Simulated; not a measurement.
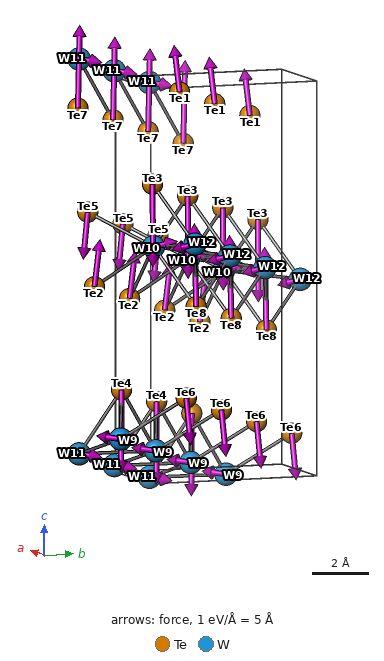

Starting geometry of a crystal of Te$_{2}$W (a generated structure, set up in Pmn2_1) with the computed forces as purple arrows. The picture is a ball-and-stick view of the cell of the calculation, repeated 3 × 1 × 1 with one cell outlined, seen from a free direction.

All numbers below come from DFT, PBE, plane-wave PAW, default files, scalar-relativistic. Set-up: plane-wave cutoff 420 eV; k-point mesh 12 × 7 × 3; occupations fermi dirac; smearing width 0.05 eV; no spin polarisation; atoms relaxed in a fixed cell; force threshold 0.02 eV/Å; at most 60 steps.

### Is this structure relaxed? If not, where do the atoms go?

It isn't relaxed: the largest force vector, on Te atoms, is 0.60 eV/Å. The final displacements follow the starting forces only in part (cosine between the two patterns 0.77). Over 2 accepted moves (3 points after the start) the energy falls by 79.7 meV per cell of the calculation. Largest force component: 0.6 eV/Å at the start, 0.0077 eV/Å at the end. The line search rejected the trial step at point 1 of the run, counted from 0. The largest moves, 0.050 Å, are those of Te7 and Te8. Te8 goes along [0 3 2]. Largest moves by element: Te 0.050 Å, W 0.028 Å. The lattice vectors keep their values. Near-neighbour distances that change, for instance: Te7–W9 2.771 → 2.734 Å, Te3–W12 2.764 → 2.730 Å, Te3–W10 2.758 → 2.724 Å, Te7–W11 2.755 → 2.723 Å. The space group stays Pmn2_1 (No. 31).

The run behind this (12 atoms in its input) took 2.1 min of wall time on 4 threads of Intel Xeon Platinum 8375C (Ice Lake), with a peak memory of 2.3 GiB. The command was `dft run input.yaml --threads 4 --pin off --max-ram 8192MiB --backend cpu --events-out ev --progress --plain --runs-dir out`. The host was shared with other jobs. The program was a development build.
